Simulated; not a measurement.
# InSb: a failed or faulty run and its cure

System: InSb (2 atoms in the cell).
Method of the first run: DFT, PBE, all-electron LAPW, no spin polarisation.

Some settings of this run were made unusual or wrong on purpose. Text and figures count atoms from 1; the logs count them from 0 in places.

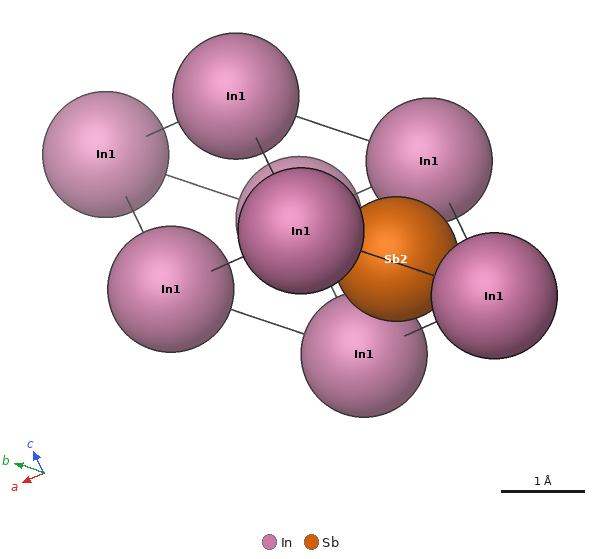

**Figure 1.** The structure (spheres-only view of the cell of the calculation, seen at an oblique angle; atoms are numbered from 1 in the order of the input).

## Input, the first run
```yaml
crystal:
  lattice:
    - [0.0, 1.75620724, 1.75620724]
    - [1.75620724, 0.0, 1.75620724]
    - [1.75620724, 1.75620724, 0.0]
  atoms:
    - { symbol: In, position: [0.0, 0.0, 0.0] }
    - { symbol: Sb, position: [0.25, 0.25, 0.2606531009] }
kpoints:
  mp_grid: { grid: [9, 9, 9] }
scf:
  occupations: { method: fermi_dirac, width: 0.05 }
  max_iter: 100
hamiltonian:
  xc: pbe
  pseudopotentials: { kind: all_electron, lapw: { basis_error: 0.0005 } }
output:
  forces: true
  stress: true
  eigenvalues: true
```

Command:
```bash
dft run input.yaml --threads 1 --pin off --max-ram 2048MiB --backend cpu --events-out ev --progress --plain --runs-dir out
```

Hardware: 1 thread of an Arm (aarch64) CPU, shared host.

## Output, shortened to warnings, some set-up lines, iterations and results (the first run)
```
Basis set: ecut = 1052.499627271162 eV, 869 PW (Γ), exchange–correlation at level 2
Symmetry: 2 space group operations
k-points: 205 of 729 (time reversal used)
Initial density: superposition of atomic densities (chi_scale 0.1, normalization cell, long waves kept (reshape's long-wave potential 0.00 eV rms))
[...]
SCF iter   1: F=—  HF=-336242.083682 eV  |F-HF|=—  |Δ(HF+E_count)|=         —  Δρ=1.62e-1  dr2=2.07e0  ethr=2.59e-3  ⟨swp⟩=2.0  Hψ=66421  notcnv=0
SCF iter   2: F=—  HF=-336241.619107 eV  |F-HF|=—  |Δ(HF+E_count)|=   4.65e-1  Δρ=1.14e-1  dr2=1.10e0  ethr=2.59e-3  ⟨swp⟩=2.0  Hψ=29110  notcnv=0
SCF iter   3: F=—  HF=-336241.162622 eV  |F-HF|=—  |Δ(HF+E_count)|=   4.56e-1  Δρ=1.86e-2  dr2=2.99e-2  ethr=3.74e-5  ⟨swp⟩=2.0  Hψ=51295  notcnv=0
SCF iter   4: F=—  HF=-336241.145075 eV  |F-HF|=—  |Δ(HF+E_count)|=         —  Δρ=8.08e-3  dr2=5.59e-3  ethr=3.74e-5  ⟨swp⟩=2.1  Hψ=29158  notcnv=0
SCF iter   5: F=—  HF=-336241.142792 eV  |F-HF|=—  |Δ(HF+E_count)|=   2.28e-3  Δρ=1.41e-3  dr2=8.84e-5  ethr=6.99e-6  ⟨swp⟩=2.9  Hψ=29238  notcnv=0
SCF iter   6: F=—  HF=-336241.142752 eV  |F-HF|=—  |Δ(HF+E_count)|=   4.04e-5  Δρ=7.96e-4  dr2=2.69e-5  ethr=1.11e-7  ⟨swp⟩=2.6  Hψ=27721  notcnv=0
SCF iter   7: F=—  HF=-336241.142742 eV  |F-HF|=—  |Δ(HF+E_count)|=   9.48e-6  Δρ=2.46e-4  dr2=3.04e-6  ethr=3.37e-8  ⟨swp⟩=2.0  Hψ=27500  notcnv=0
SCF iter   8: F=—  HF=-336241.142742 eV  |F-HF|=—  |Δ(HF+E_count)|=   7.71e-7  Δρ=4.35e-5  dr2=1.32e-7  ethr=3.79e-9  ⟨swp⟩=2.2  Hψ=27572  notcnv=0
SCF iter   9: F=-336241.142742 eV  HF=-336241.142742 eV  |F-HF|=6.46e-9  |Δ(HF+E_count)|=   5.11e-8  Δρ=1.10e-5  dr2=9.67e-9  ethr=1.65e-10  ⟨swp⟩=2.9  Hψ=27746  notcnv=0
SCF 1 converged in 9 iterations: F = -336241.142742 eV  dr2 = 9.67e-9
SCF converged after 9 iterations
Free energy (F): -336241.142742 eV
Harris-Foulkes:  -336241.142742 eV  (|F-HF|=6.46e-9)
Internal energy: -336241.136506 eV  (E = F + TS)
E sigma→0 (E₀):  -336241.139624 eV
Entropy (-TS):   -0.006235 eV (-3.118 meV/atom)
Fermi energy:    82.924517 eV
--- Per-component energies (eV) ---
  E_band       = -17595.650416
  E_kinetic    = 354648.680417
  E_xc         = -9090.635514
  E_electrostatic = -681799.181409  (all electrons and nuclei)
  E_smearing   = -0.006235  (= −TS)
  E_closure    = 0.000000  (closes the sum)
  E_atoms      = -336407.490643  (free atoms, spherical and without spin; not in F)
  Σ components = -336241.142742   (vs F -336241.142742, Δ=0.00e0)
  Basis errors (estimates in eV, not in F): energy 2.5e-4 per atom: plane waves 2.3e-4 (1.4e-4 summed), levels above the bands 2.5e-135, relativity 5.2e-7, radial functions 2.1e-5, core shells 6.6e-12; eigenvalues (radial functions only) 3.5e-7; not estimated: angular momenta, meshes, grids; target …
--- Forces (eV/Å), atoms counted from 1 ---
  atom   1  In     7.75734467     7.75734467    -0.91645744
  atom   2  Sb    -7.75733600    -7.75733600     0.91645669
  max |Σ_I F_I| component: 8.68e-6 eV/Å
--- Stress (GPa, compression-positive) ---
     4733.247394       5.126215    -185.412570
        5.126215    4733.247394    -185.412570
     -185.412570    -185.412570    4741.423128
  P = ⅓ Tr σ = 4735.9726 GPa (47359.726 kbar)
```

What should be changed in this input?

This input holds a deliberate fault: a lattice far too small (`crystal.lattice`). The atoms are squeezed together and the pressure is enormous. The run converged all the same; its numbers are those of the faulty input and shouldn't be used.

A run of the same system that converges differs from this input as follows (lines with − go, lines with + come):
```diff
-    - [0.0, 1.75620724, 1.75620724]
-    - [1.75620724, 0.0, 1.75620724]
-    - [1.75620724, 1.75620724, 0.0]
+    - [0.0, 3.3187520224, 3.3187520224]
+    - [3.3187520224, 0.0, 3.3187520224]
+    - [3.3187520224, 3.3187520224, 0.0]
-  max_iter: 100
```

## Output, shortened to warnings, some set-up lines, iterations and results (the second run)
```
Basis set: ecut = 267.96563040766006 eV, 725 PW (Γ), exchange–correlation at level 2
Symmetry: 2 space group operations
k-points: 205 of 729 (time reversal used)
Initial density: superposition of atomic densities (chi_scale 0.1, normalization cell, long waves kept (reshape's long-wave potential 0.00 eV rms))
[...]
SCF iter   1: F=—  HF=-336414.502543 eV  |F-HF|=—  |Δ(HF+E_count)|=         —  Δρ=1.80e-2  dr2=3.91e-1  ethr=8.84e-4  ⟨swp⟩=2.6  Hψ=35546  notcnv=0
SCF iter   2: F=—  HF=-336414.413828 eV  |F-HF|=—  |Δ(HF+E_count)|=   8.87e-2  Δρ=7.39e-3  dr2=4.57e-2  ethr=8.84e-4  ⟨swp⟩=2.2  Hψ=16451  notcnv=0
SCF iter   3: F=—  HF=-336414.408124 eV  |F-HF|=—  |Δ(HF+E_count)|=   5.70e-3  Δρ=3.29e-3  dr2=9.40e-3  ethr=1.04e-4  ⟨swp⟩=2.0  Hψ=16309  notcnv=0  defer=1
SCF iter   4: F=—  HF=-336414.408389 eV  |F-HF|=—  |Δ(HF+E_count)|=         —  Δρ=3.46e-4  dr2=8.77e-5  ethr=1.98e-7  ⟨swp⟩=2.2  Hψ=27070  notcnv=0
SCF iter   5: F=—  HF=-336414.408465 eV  |F-HF|=—  |Δ(HF+E_count)|=   7.62e-5  Δρ=8.97e-5  dr2=5.15e-6  ethr=1.98e-7  ⟨swp⟩=3.0  Hψ=16047  notcnv=0
SCF iter   6: F=-336414.408481 eV  HF=-336414.408481 eV  |F-HF|=2.24e-7  |Δ(HF+E_count)|=   1.59e-5  Δρ=9.21e-6  dr2=8.09e-8  ethr=1.17e-8  ⟨swp⟩=3.0  Hψ=16209  notcnv=0
SCF 1 converged in 6 iterations: F = -336414.408481 eV  dr2 = 8.09e-8
SCF converged after 6 iterations
Free energy (F): -336414.408481 eV
Harris-Foulkes:  -336414.408481 eV  (|F-HF|=2.24e-7)
Internal energy: -336414.408069 eV  (E = F + TS)
E sigma→0 (E₀):  -336414.408275 eV
Entropy (-TS):   -0.000413 eV (-0.206 meV/atom)
Fermi energy:    8.858700 eV
--- Per-component energies (eV) ---
  E_band       = -1618.938655
  E_kinetic    = 353857.989909
  E_xc         = -8996.474849
  E_electrostatic = -681275.923128  (all electrons and nuclei)
  E_smearing   = -0.000413  (= −TS)
  E_closure    = 0.000000  (closes the sum)
  E_atoms      = -336407.490643  (free atoms, spherical and without spin; not in F)
  Σ components = -336414.408481   (vs F -336414.408481, Δ=0.00e0)
  Basis errors (estimates in eV, not in F): energy 2.2e-4 per atom: plane waves 2.0e-4 (1.2e-4 summed), levels above the bands 3.3e-60, relativity 2.1e-8, radial functions 2.0e-5, core shells 8.3e-8; eigenvalues (radial functions only) 3.8e-7; not estimated: angular momenta, meshes, grids; target …
--- Forces (eV/Å), atoms counted from 1 ---
  atom   1  In     0.20719160     0.20719160    -0.01955793
  atom   2  Sb    -0.20720066    -0.20720066     0.01955524
  max |Σ_I F_I| component: 9.07e-6 eV/Å
--- Stress (GPa, compression-positive) ---
       -0.002357       0.040871      -0.474457
        0.040871      -0.002357      -0.474457
       -0.474457      -0.474457       0.015336
  P = ⅓ Tr σ = 0.0035 GPa (0.035 kbar)
```

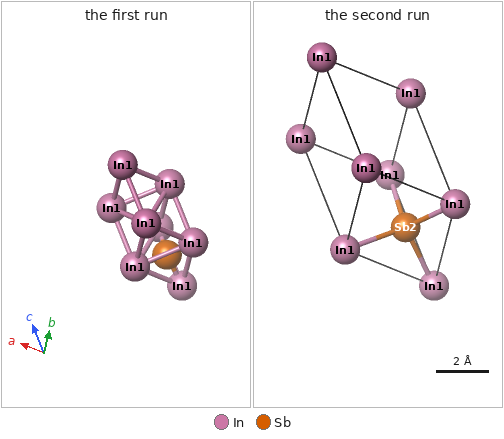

**Figure 2.** The two input geometries at one scale (ball-and-stick view of the cell of the calculation, seen at an oblique angle). The atoms keep their places relative to the cell (all moves are under 0.005 Å). The drawn cell changes as follows: a = b = c 2.484 → 4.693 Å (+89.0 %); the volume changes by +574.8 %. Among the contacts that change: In1–In1 2.484 → 4.693 Å, Sb2–Sb2 2.484 → 4.693 Å, In1–Sb2 1.543 → 2.915 Å.

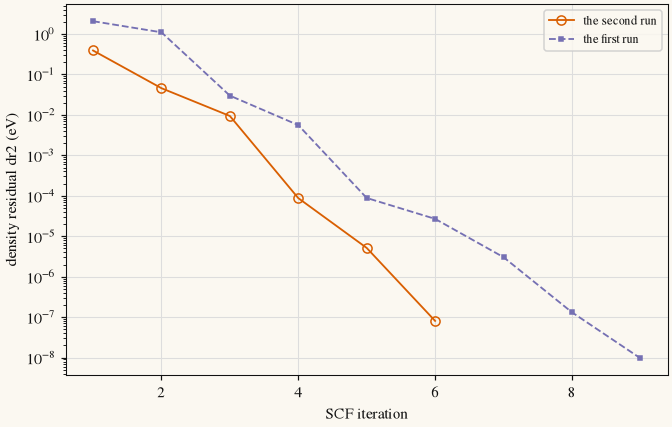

**Figure 3.** Convergence of the two runs: density residual dr2 against the SCF iteration. The second run takes 6 iterations in all, and the first run takes 9.

## The two runs side by side

```csv
quantity,the first run,the second run
outcome,converged,converged
free energy per atom (eV),−168120.5714,−168207.2042
"energy per atom, smearing taken to zero (eV)",−168120.5698,−168207.2041
pressure (GPa),4735.97,0.00
volume per atom (Å³),5.42,36.55
largest force (eV/Å),11.009,0.294
SCF iterations,9,6
irreducible k-points,205,205
plane waves at Γ,869,725
wall time (shared host),5.9 min,2.2 min
```

With the same functional and potentials, the second run lies 86632.9 meV per atom lower. The pressure goes from 4735.97 to 0.00 GPa. The largest force goes from 11.009 to 0.294 eV/Å. The volume per atom goes from 5.42 to 36.55 Å³. The SCF takes 6 iterations against 9. The plane waves at Γ go from 869 to 725.
